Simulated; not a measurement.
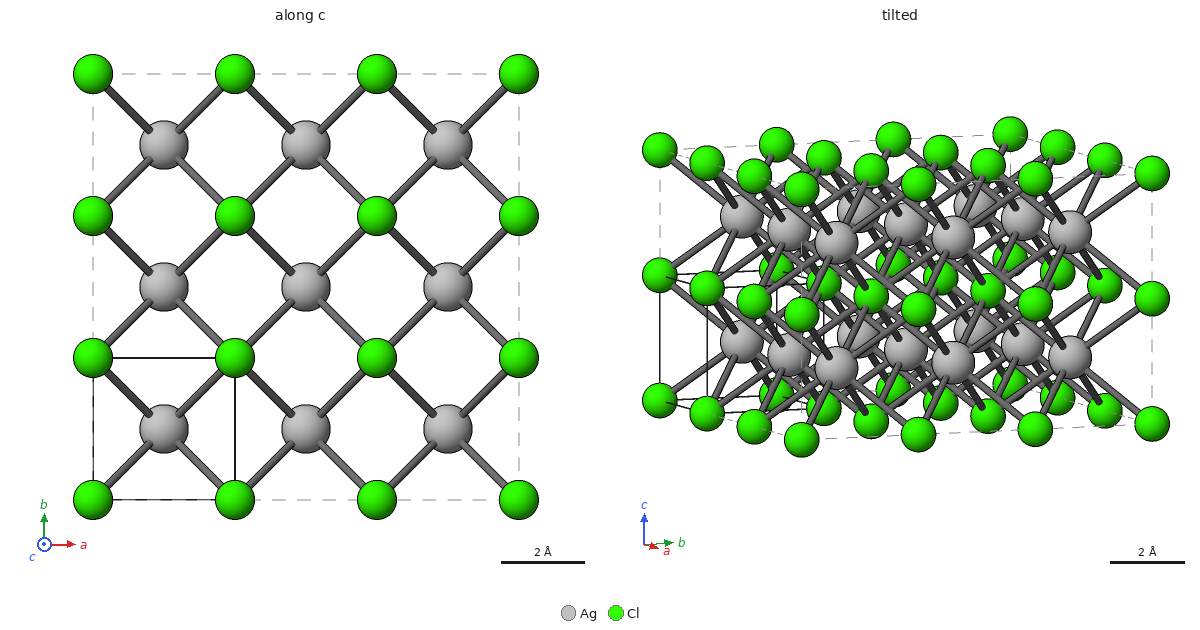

Ball-and-stick drawing of the structure, looking along the c axis and slightly off an axis. The solid frame is a single conventional unit cell within a 3×3×2 block.

AgCl, space group Pm-3m (No. 221), a = 3.43 Å, b = 3.43 Å, c = 3.43 Å, α = 90.00°, β = 90.00°, γ = 90.00°.

Run with DFT PBE, scalar-relativistic, plane waves, PAW and these settings: a kinetic-energy cutoff of 420 eV, a 10×10×10 sampling of the Brillouin zone, Gaussian smearing of 0.02 eV, no spin polarisation.

Is it conducting or gapped at this level?

Answer. A semiconductor at this level, with a gap of 0.57 eV on the k-mesh (the true edges may lie between mesh points, so the gap can be somewhat smaller).

The cell started as a structure type filled with these elements by a generator (whether the compound takes this form wasn't checked). Relaxation method: unnamed code, DFT PBE, scalar-relativistic, plane waves, PAW.

Timing: the PBE cell relaxation behind this (2 atoms in its input) took 10 s of wall time on one thread of Arm Neoverse V2, with a peak memory of 0.36 GiB. The host was shared, and the program was a development build.
